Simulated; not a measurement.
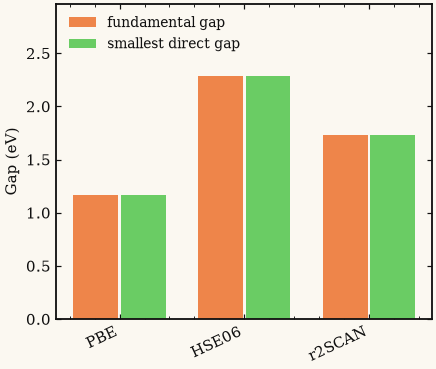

Gaps of ZnSe, space group Imm2 (No. 44), 2 atoms in the cell, zincblende type, shear (xy) strain +3.9%, at several levels of theory on one cell (plane waves and PAW; edges over the mesh and the special points).

Q: How does the gap depend on the level, and does its kind change?

A: In rising order: PBE 1.17 eV, r2SCAN 1.73 eV and HSE06 2.28 eV. It is direct at every level.

Run times: 3 timed runs behind this (inputs of 2 atoms) needed 2.5 to 50 s of wall time each, on 4 threads (processor not recorded). The program was a development build.
